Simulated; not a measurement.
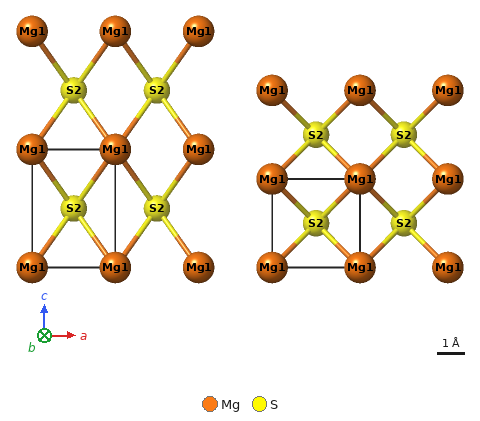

Two geometries of solid MgS (a generated structure, set up in P4/mmm) (coarse preliminary run), drawn at one scale. One is the start of a relaxation, the other its converged end. A ball-and-stick model of the cell of the calculation, repeated 2 × 1 × 2 with one cell outlined, seen along the b axis.

Theory: DFT PBE, scalar-relativistic, plane waves, PAW. Set-up: plane-wave cutoff 420 eV; k-point mesh 6 × 6 × 4; occupations gaussian; smearing width 0.1 eV; no spin polarisation; cell and atoms relaxed; force threshold 0.04 eV/Å; at most 70 steps.

Q: Which one is relaxed?

A: The right one is the relaxed one. The energy falls by 1.351 eV per cell of the calculation in 6 accepted moves (7 points after the start). All forces vanish by symmetry, so only the cell relaxes. The pressure goes from −5.63 to −0.17 GPa. At 1 point the geometry stayed and the basis and grid were re-selected for the new cell (energy shift of 0.1 meV per cell of the calculation at most each time). The atoms keep their places relative to the cell (all moves are under 0.005 Å). The drawn cell changes as follows: a = b 3.095 → 3.268 Å (+5.6 %), c 4.390 → 3.292 Å (−25.0 %); the volume changes by −16.4 %. Some distances before and after: Mg1–S2 3.100 → 2.837 Å. The space group, which depends on the tolerance, stays P4/mmm (No. 123). The run took 20 s on 1 thread of Intel(R) Xeon(R) Processor @ 2.50GHz (Skylake/Cascade Lake), with other jobs on the host, peak memory 0.32 GiB.
